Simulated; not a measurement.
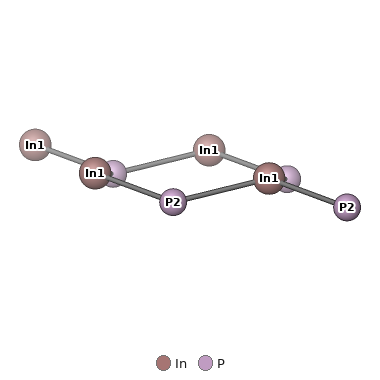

The system is a two-dimensional sheet of InP of the honeycomb type (2 atoms in the cell); the picture shows the reference structure. The lattice constant and the buckling of a sheet are varied, nothing relaxed. Coordinates scanned: (1) lattice constant a of the sheet (both vectors scaled alike); (2) buckling: height of In1 above P2. The grid has 8 × 8 points. Points are written as (first, second). Energies: meV/atom, counted from the lowest grid point. The calculation used an electronic-structure code, DFT PBE+D3(BJ), scalar-relativistic, plane waves, PAW. Settings: cutoff 420 eV, k-mesh 9×9×1, gaussian smearing 0.02 eV, no spin polarisation.

Its coordinates:

```xyz
2
Lattice="4.2100 0.0000 0.0000 -2.1050 3.6460 0.0000 0.0000 0.0000 28.0000" Properties=species:S:1:pos:R:3 pbc="T T T"
In    0.0000    2.4306   14.2145
P     2.1050    1.2153   13.7855
```

Range: lattice constant a of the sheet (both vectors scaled alike) from 3.940 to 4.413 Å; buckling: height of In1 above P2 from 0.000 to 1.000 Å.

Predict the map.

The lowest grid point is at (4.210 Å, 0.429 Å). No other kind of well shows on this grid. The highest grid point, (3.940 Å, 0.000 Å), lies 301 meV/atom above the lowest. Round the minimum the valley is somewhat tilted: raising the first coordinate shifts the best value of the second coordinate downwards (coupling k₁₂/√(k₁₁k₂₂) about 0.4).

| second ↓, first → | 3.940 | 4.008 | 4.075 | 4.143 | 4.210 | 4.278 | 4.345 | 4.413 |
| --- | --- | --- | --- | --- | --- | --- | --- | --- |
| 1.000 | 174 | 145 | 136 | 142 | 161 | 192 | 232 | 280 |
| 0.857 | 131 | 87 | 65 | 61 | 74 | 100 | 136 | 183 |
| 0.714 | 131 | 68 | 33 | 18 | 22 | 42 | 75 | 119 |
| 0.571 | 160 | 80 | 30 | 5 | 1 | 14 | 43 | 84 |
| 0.429 | 206 | 110 | 47 | 12 | 0 | 8 | 33 | 71 |
| 0.286 | 253 | 144 | 71 | 28 | 10 | 14 | 36 | 71 |
| 0.143 | 288 | 170 | 91 | 42 | 21 | 22 | 42 | 75 |
| 0.000 | 301 | 180 | 99 | 48 | 25 | 26 | 44 | 77 |

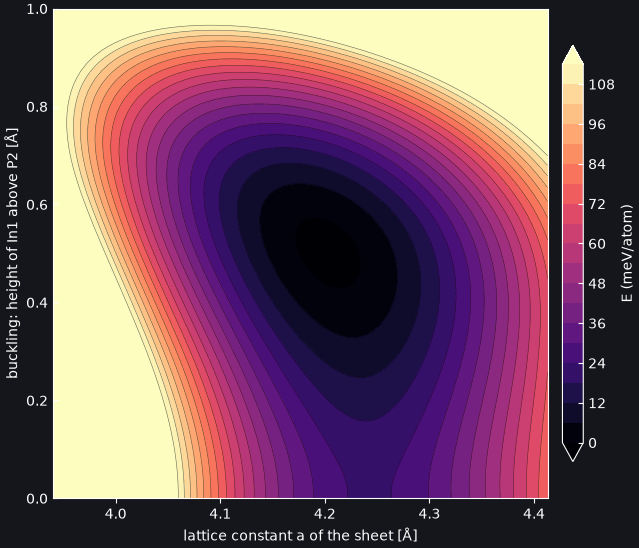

The picture shows filled contours, one colour for all values above the top of the scale. Between grid points the surface is interpolated.

Time for the 64 points that were run: 7.2 min on 1 thread of AMD EPYC 7R43 64-Core Processor (Zen 3), with other jobs on the host.

PAW datasets: the set soft_1.
